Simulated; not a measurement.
System: GdIn, space group Pm-3m (No. 221) (cell built by us, not taken from a database).

Starting cell:
```
Gd In
1.0
     3.74319    0.00000    0.00000
     0.00000    3.74319    0.00000
     0.00000    0.00000    3.74319
Gd In
1 1
Direct
  0.00000 0.00000 0.00000
  0.50000 0.50000 0.50000
```

One of the inputs:
```
crystal:
  lattice:
    - [3.7431935351, 0.0, 0.0]
    - [0.0, 3.7431935351, 0.0]
    - [0.0, 0.0, 3.7431935351]
  atoms:
    - { symbol: Gd, position: [0.0, 0.0, 0.0], spin: 7.88 }
    - { symbol: In, position: [0.5, 0.5, 0.5] }
basis:
  ecutwfc: 420
  ecutrho_ratio: 4
kpoints:
  mp_grid: { grid: [8, 8, 8] }
hamiltonian:
  xc: pbesol
  hubbard:
    sites:
      - { species: Gd, l: f, u_eff: 6.0, starting_ns: start.occupation_matrices }
    ns_hold: { iters: 6 }
scf:
  occupations: { method: gaussian, width: 0.05 }
  lower_state_search: "off"
output:
  forces: true
  stress: true
  eigenvalues: true
  populations: true
  hubbard: { sites: [{ species: Gd, l: f }] }
magnetization:
  spin_polarized: true
```

Command:
```bash
dft run input.yaml --threads 4 --pin off --max-ram 6144MiB --backend cpu --events-out ev --progress --plain --runs-dir out
```

Method: plane-wave density functional theory, PAW datasets, Gaussian smearing 0.05 eV: equation of state, the given zero-pressure cell scaled in volume with shape and atoms relaxed (as far as symmetry leaves them free). Level: PBEsol+U, collinear spin. Hubbard U_eff: Gd 6 eV. The state reached is ferromagnetic.

- exact exchange fraction: 0
- fraction rule: fixed
- exchange screening: 0 1/Å
- wave cutoff: 420 eV
- k mesh: 8×8×8

V(given) is 26.22 Å³/atom.

Predict the energy above the given cell and pressure against V/V(given). The V/V(given) takes the values 0.96, 0.98, 1.00, 1.02, 1.04.

The energy above the given cell is 8.73 meV/atom at V/V(given) 0.96 and 7.29 meV/atom at 1.04; the lowest computed point is at V/V(given) 1.00 (0.00 meV/atom). The pressure falls from 2.77 GPa at V/V(given) 0.96 to −2.13 GPa at 1.04, and changes sign near 1.00. The bulk modulus is 60.8 GPa. The bulk modulus pressure slope is 6.14. The gap on the k mesh is 0 eV.

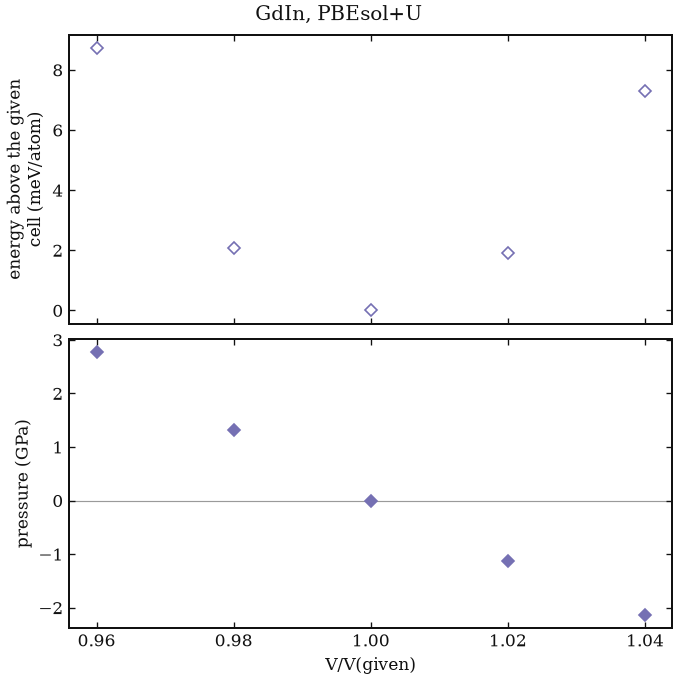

Note: filled bands differ between k-points; no spin-orbit coupling, which matters for these elements; state of the open shells carried from another run.

Run times: 5 of the runs behind this (PBEsol+U single point; inputs of 2 atoms) needed 6.5 to 9.4 s of wall time each (median 7.4 s), on 4 threads of Intel Xeon Platinum 8259CL (Skylake/Cascade Lake). The hosts were shared with other jobs. The program was a development build.
